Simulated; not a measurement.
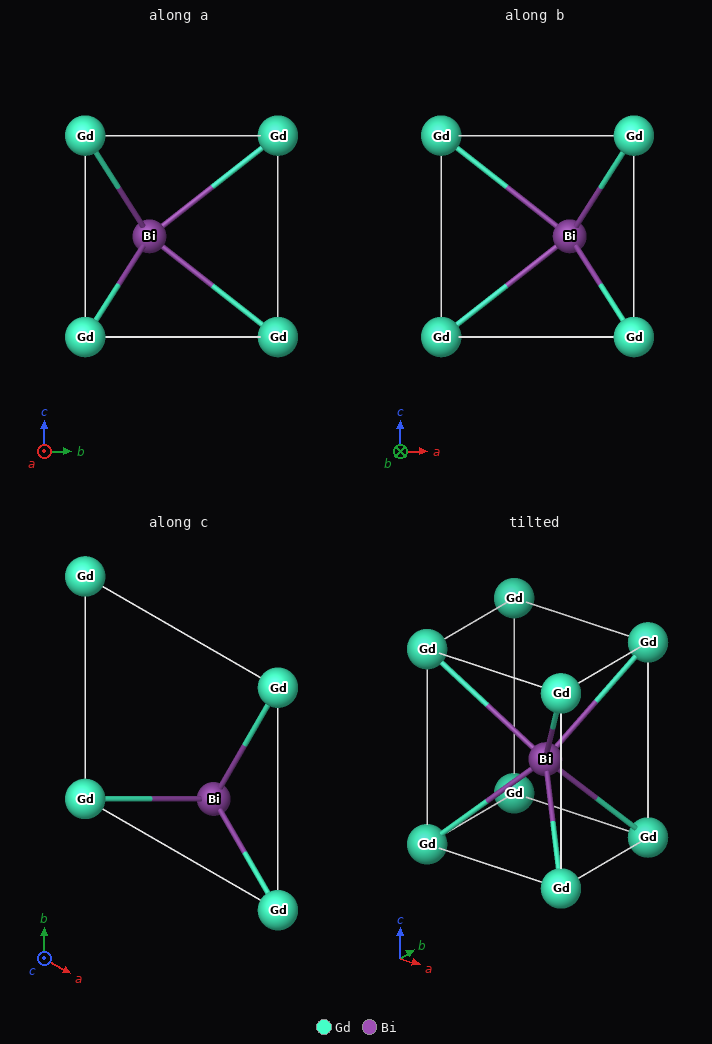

Ball-and-stick representation of a periodic structure, projected along the a axis, along the b axis, along the c axis and slightly off an axis. The lines enclose the conventional unit cell; boundary atoms appear with their images.

Lattice parameters: a = 4.423 Å, b = 4.423 Å, c = 4.004 Å, α = 90.00°, β = 90.00°, γ = 120.00°. Put a along x and b in the xy plane.

Question: From the views, write a POSCAR file.

Answer:
```
Gd Bi
1.0
     4.423    0.000    0.000
    -2.212    3.831    0.000
     0.000    0.000    4.004
Gd Bi
1 1
Direct
  0.0000 0.0000 0.0000
  0.6667 0.3333 0.5000
```

Origin of the cell: a structure type filled with these elements by a generator (whether the compound takes this form wasn't checked). It was relaxed at fixed volume with DFT PBE+U, scalar-relativistic, plane waves, PAW.

The PBE+U fixed-volume relaxation behind this (4 atoms in its input) took 41 s of wall time on 2 threads of Arm Neoverse V2, with a peak memory of 0.66 GiB. The host was shared, and the program was a development build.
